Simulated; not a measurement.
# AlRu: single-point calculation

The run: single-point calculation of AlRu (Fm-3m, 2 atoms in the cell). Method and program: DFT, r2SCAN, PAW with the program's default frozen-core files, scalar-relativistic, no spin polarisation.

Its volume is 0.72 times that of the source entry. It belongs to a series of runs on one base structure; here: volume scaled by 0.72, PAW files. Figures and captions count atoms from 1; the log counts them from 0 in places.

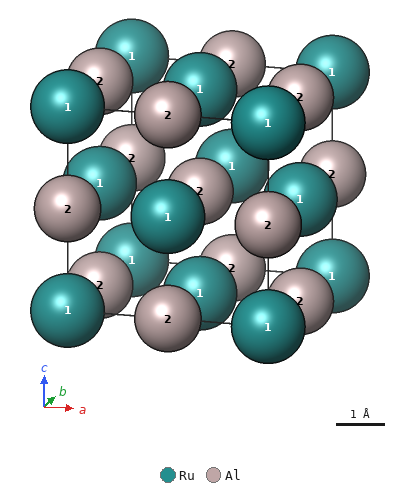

*The input geometry (spheres-only view of the cell 4 times as large as that of the calculation, set on its symmetry axes, seen slightly off an axis; atoms are numbered from 1 in the order of the input).*

Summary

```csv
quantity,value
outcome,converged
space group (tolerance 0.01 Å),Fm-3m (225)
electrons treated,19
free energy,−6428.7852 eV
Fermi energy,21.119 eV
pressure,101.52 GPa
largest force (length of the vector),under 0.001 eV/Å
hardware,"1 thread of Arm Neoverse V1, 24 GiB of memory available, shared host"
wall time,5.4 s
peak memory,0.36 GiB
```

The cell is under a pressure of 102 GPa at this level, so it is not at its volume of zero pressure.

Input file
```yaml
crystal:
  lattice:
    - [0.0, 2.2126238349, 2.2126238349]
    - [2.2126238349, 0.0, 2.2126238349]
    - [2.2126238349, 2.2126238349, 0.0]
  atoms:
    - { symbol: Ru, position: [0.0, 0.0, 0.0] }
    - { symbol: Al, position: [0.5, 0.5, 0.5] }
kpoints:
  mp_grid: { grid: [13, 13, 13] }
scf:
  occupations: { method: fermi_dirac, width: 0.05 }
hamiltonian:
  xc: r2scan
  pseudopotentials: { kind: paw }
output:
  forces: true
  stress: true
  eigenvalues: true
  populations: true
  write_density: true
  write_potential: true
  elf: true
  volumetric_format: npy
```

Command:
```bash
dft run input.yaml --threads 1 --pin off --max-ram 2048MiB --backend cpu --events-out ev --progress --plain --runs-dir out
```

The program's output
```
Engine: dft, aarch64-unknown-linux-gnu
Pseudopotentials: kind: paw
Pseudopotential: Ru, paw, valence charge 16, recommended cutoff 500 eV (meta_gga), Ru.paw
Pseudopotential: Al, paw, valence charge 3, recommended cutoff 500 eV (meta_gga), Al.paw
Functional definition: r2SCAN
  parameter k0 = 0.174
  parameter k1 = 0.065
  parameter a1 = 4.9479
  exchange = r2scan_x(k0 = k0, k1 = k1, a1 = a1)
  correlation = r2scan_c
Crystal: 2 atoms, lattice volume = 21.665 Å³
Basis set: ecut = 500 eV, 537 PW (Γ), exchange–correlation on 96×96×96 points (64 copies of the dense FFT grid, shifted against one another)
Bands: 14, of which v1, the nominal top of the filled ones, is band 10 counted from 1 (9 counted from 0)
Symmetry: 48 space group operations
Space group: Fm-3m (ITA 225), of the structure as read, at distance tolerance 2.8e-5 Å
k-points: 84 of 2197
Non-local potential: Ru, projectors of the file, l = 0: 3, l = 1: 2, l = 2: 2, l = 3: 1
Non-local potential: Al, projectors of the file, l = 0: 2, l = 1: 2, l = 2: 1
PAW form: soft (Blöchl's): semilocal exchange-correlation on the pseudo side does not see the compensation charge
PAW frozen core: Ru, regenerated for the run's functional (the file was generated under x = pbe(κ = 0.804, μ = 0.2195149727645171), c = pbe(β = 0.06672455060314922))
PAW frozen core: Al, regenerated for the run's functional (the file was generated under x = pbe(κ = 0.804, μ = 0.2195149727645171), c = pbe(β = 0.06672455060314922))
PAW one-centre angular grid: Ru, 590 points (default); XC on 160 Gauss nodes
PAW one-centre angular grid: Al, 302 points (default); XC on 160 Gauss nodes
Initial density: superposition of atomic densities (neutral atoms: chi_scale 0, normalization atom), corrected by the library's trained network
Initial wavefunctions: pseudopotential atomic-orbital guess
Functional: x = r2scan, c = r2scan; τ floored in thin density (d = 2e-4 eV/Å³)
SCF iter   1: F=—  HF=-6428.789442 eV  |F-HF|=—  |Δ(HF+E_count)|=         —  Δρ=1.74e-2  dr2=5.07e-2  dr2_τ=7.43e-2  ethr=1.77e-3  ⟨swp⟩=5.6  Hψ=6795  notcnv=0
preconditioner: auto → none  [metal: Δε(μ)=0.009 eV  Ē_g=11.419 eV  σ=0.050 eV  W_gap=0.04  n_scr=8 (ndim 8)  ℏωp=26.5 eV  f_vac=0.000  D(μ)=0.93/eV (n_scr^D=8)  sad-step TF]
SCF iter   2: F=—  HF=-6428.787500 eV  |F-HF|=—  |Δ(HF+E_count)|=   1.94e-3  Δρ=9.31e-3  dr2=1.29e-2  dr2_τ=1.00e-3  ethr=2.67e-4  ⟨swp⟩=2.3  Hψ=2653  notcnv=0  defer=4
SCF iter   3: F=—  HF=-6428.785142 eV  |F-HF|=—  |Δ(HF+E_count)|=   2.36e-3  Δρ=7.15e-4  dr2=4.31e-5  dr2_τ=5.18e-5  ethr=6.80e-5  ⟨swp⟩=2.0  Hψ=2344  notcnv=0  defer=4
SCF iter   4: F=—  HF=-6428.785185 eV  |F-HF|=—  |Δ(HF+E_count)|=   4.28e-5  Δρ=2.76e-4  dr2=1.09e-5  dr2_τ=1.79e-6  ethr=2.27e-7  ⟨swp⟩=2.0  Hψ=1980  notcnv=0  defer=4
SCF iter   5: F=—  HF=-6428.785187 eV  |F-HF|=—  |Δ(HF+E_count)|=   1.46e-6  Δρ=6.62e-5  dr2=1.06e-6  dr2_τ=1.46e-7  ethr=5.73e-8  ⟨swp⟩=2.2  Hψ=1709  notcnv=0  defer=4
SCF iter   6: F=—  HF=-6428.785187 eV  |F-HF|=—  |Δ(HF+E_count)|=   3.62e-8  Δρ=3.01e-5  dr2=2.33e-7  dr2_τ=3.27e-9  ethr=5.59e-9  ⟨swp⟩=2.0  Hψ=1722  notcnv=0  defer=4
SCF iter   7: F=-6428.785187 eV  HF=-6428.785187 eV  |F-HF|=6.54e-9  |Δ(HF+E_count)|=   2.64e-8  Δρ=6.13e-6  dr2=9.93e-9  dr2_τ=1.31e-10  ethr=5.26e-10  ⟨swp⟩=9.1  Hψ=6892  notcnv=0
SCF 1 converged in 7 iterations: F = -6428.785187 eV  dr2 = 9.93e-9
  greatest PAW one-centre occupation: 1.004 electrons in one spin orbital (limit 2), on the Ru atom at site 0 (counted from 0), in its partial waves of l = 1
SCF converged after 7 iterations
Free energy (F): -6428.785187 eV
Harris-Foulkes:  -6428.785187 eV  (|F-HF|=6.54e-9)
Internal energy: -6428.777998 eV  (E = F + TS)
E sigma→0 (E₀):  -6428.781592 eV
Entropy (-TS):   -0.007188 eV (-3.594 meV/atom)
Fermi energy:    21.118749 eV
--- Per-component energies (eV) ---
  E_band       = -56.952205
  E_kinetic    = 564.866946
  E_local      = -1588.973134  (includes V_loc(G=0)·N_el)
  E_nonlocal   = 362.887788
  E_hartree    = 566.054452
  E_xc         = -228.591773
  E_vxc        = -309.731595  (∫ρ·V_xc dr)
  E_paw        = -3957.673994  (= ΣΔE_a)
  E_vpaw       = -239.401894  (= ΣTr[D̂ρ^β])
  E_aug_tail   = 0.000081  (compensation charges beyond the density's cutoff)
  E_vtau       = 21.294931  (kinetic-family band-sum trace: ∫τ·v_τ [+ j·A + Jᵃ·Aᵃ] dr)
  E_ewald      = -2146.977300
  E_core_change = -0.371064  (= ΣΔE_core)
  E_smearing   = -0.007188  (= −TS)
  E_closure    = 0.000000  (closes the sum)
  Σ components = -6428.785187   (vs F -6428.785187, Δ=0.00e0)
--- Forces (eV/Å), atoms counted from 1 ---
  atom   1  Ru    -0.00000000    -0.00000000    -0.00000000
  atom   2  Al     0.00000000    -0.00000000    -0.00000000
  max |Σ_I F_I| component: 6.90e-31 eV/Å
--- Stress (GPa, compression-positive) ---
      101.524019       0.000000      -0.000000
        0.000000     101.524019       0.000000
        0.000000       0.000000     101.524019
  P = ⅓ Tr σ = 101.5240 GPa (1015.240 kbar)
--- Band table (eV; the first three rows and the last of 84) ---
  k-point 0: bands = ["-53.1545", "-22.5097", "-22.5097", "-22.5097", "9.3927", "17.3554", "17.3554", "17.3554", "18.0670", "18.0670", "30.3593", "30.3593", "30.3593", "31.3334"]
  k-point 1: bands = ["-53.1526", "-22.5286", "-22.5129", "-22.5129", "9.5673", "17.2308", "17.4275", "17.4275", "18.0295", "18.0295", "30.0568", "30.6093", "30.6093", "31.5589"]
  k-point 2: bands = ["-53.1473", "-22.5807", "-22.5217", "-22.5217", "10.0739", "16.9126", "17.4453", "17.4453", "18.1387", "18.1387", "29.2162", "31.2938", "31.2938", "31.9312"]
  k-point 83: bands = ["-53.1140", "-22.7289", "-22.7023", "-22.6340", "14.2040", "15.7356", "15.9130", "17.5629", "21.1308", "22.8711", "23.9829", "24.0555", "27.2027", "35.0204"]
--- Löwdin populations: 2 sites ---
  site symbol       q [e]
     0     Ru     16.3450
     1     Al      2.5443
  spilling = 0.005828 (of n_electrons = 19.000000)
```

File populations.tsv
```
# site	symbol	l	j	q
# orbitals = lowdin
# n_electrons = 19.000000
# spilling = 0.005828
0	Ru	0_4S	-	1.840970
0	Ru	0_5S	-	0.401253
0	Ru	1_4P	-	5.936227
0	Ru	2_4D	-	8.166516
1	Al	0_3S	-	0.752708
1	Al	1_3P	-	1.791593
```

File rho_z.tsv
```
# z_ang	rho[e/angstrom^3]
# format = dft-planar-average/11
# lattice	0.000000000	2.212623835	2.212623835
# lattice	2.212623835	0.000000000	2.212623835
# lattice	2.212623835	2.212623835	0.000000000
# sites	2
# site	44	0.000000000	0.000000000	0.000000000
# site	13	2.212623835	2.212623835	2.212623835
0.000000	1.758017e0
0.130380	1.719855e0
0.260760	1.605362e0
0.391140	1.420669e0
0.521520	1.186611e0
0.651901	9.383652e-1
0.782281	7.139161e-1
0.912661	5.392414e-1
1.043041	4.219960e-1
1.173421	3.522641e-1
1.303801	3.124949e-1
1.434181	2.916208e-1
1.564561	2.852532e-1
1.694941	2.916208e-1
1.825322	3.124949e-1
1.955702	3.522641e-1
2.086082	4.219960e-1
2.216462	5.392414e-1
2.346842	7.139161e-1
2.477222	9.383652e-1
2.607602	1.186611e0
2.737982	1.420669e0
2.868362	1.605362e0
2.998743	1.719855e0
```

File v_z.tsv
```
# z_ang	v_es[eV]	v_tot[eV]
# format = dft-planar-average/11
# xc	r2scan
# density_cutoff_ev	2000
# datasets	Ru=:simpson_from_first_knot:soft:shift=0	Al=:simpson_from_first_knot:soft:shift=0
# lattice	0.000000000	2.212623835	2.212623835
# lattice	2.212623835	0.000000000	2.212623835
# lattice	2.212623835	2.212623835	0.000000000
# sites	2
# site	44	0.000000000	0.000000000	0.000000000
# site	13	2.212623835	2.212623835	2.212623835
0.000000	-4.959403e-1	-1.710133e1
0.130380	-7.649118e-2	-1.663731e1
0.260760	1.105448e0	-1.529373e1
0.391140	2.833543e0	-1.327547e1
0.521520	4.848748e0	-1.075029e1
0.651901	6.955125e0	-7.878818e0
0.782281	9.017724e0	-5.033806e0
0.912661	1.088534e1	-2.506546e0
1.043041	1.237856e1	-5.231056e-1
1.173421	1.338797e1	7.377023e-1
1.303801	1.399308e1	1.467592e0
1.434181	1.433401e1	1.881324e0
1.564561	1.444568e1	2.007659e0
1.694941	1.433401e1	1.881324e0
1.825322	1.399308e1	1.467592e0
1.955702	1.338797e1	7.377023e-1
2.086082	1.237856e1	-5.231056e-1
2.216462	1.088534e1	-2.506546e0
2.346842	9.017724e0	-5.033806e0
2.477222	6.955125e0	-7.878818e0
2.607602	4.848748e0	-1.075029e1
2.737982	2.833543e0	-1.327547e1
2.868362	1.105448e0	-1.529373e1
2.998743	-7.649118e-2	-1.663731e1
```

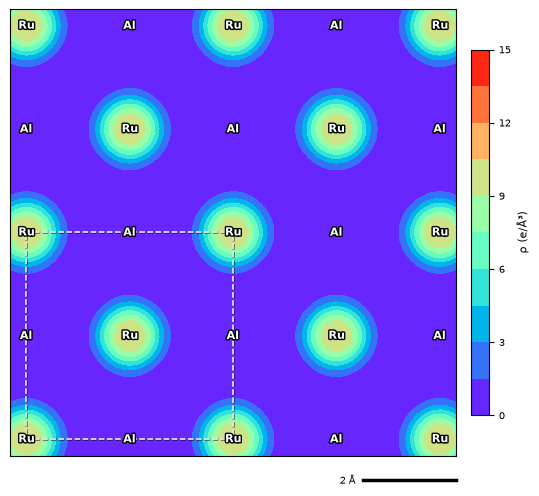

*Valence pseudo-density on the (010) plane of the conventional cell.*

Atoms in the plane: Ru and Al. Al–Ru (2.21 Å): ρ at the midpoint is about 0.65 e/Å³. Away from the nuclei the density in this plane falls to 0.31 e/Å³ at its lowest. In a PAW calculation such maps are meaningful between the atoms, not at the nuclei.

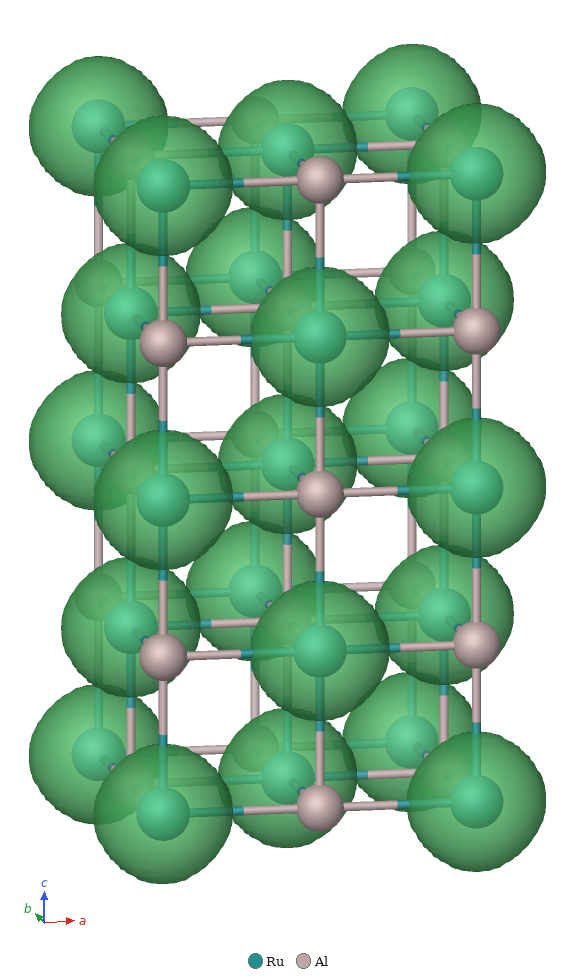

*Isosurface of the valence pseudo-density at 1 e/Å³ (green), seen slightly off an axis. Sticks mark near contacts. The outline is the cell set on symmetry axes.*

At this value the density breaks into separate islands; it holds about 65 % of the electrons treated as valence (semicore included). It is pinched off along the Al–Ru (2.21 Å) contacts. On the grid the lowest density along these lines, outside the cores, is 0.46 e/Å³ (Al–Ru, 2.21 Å).
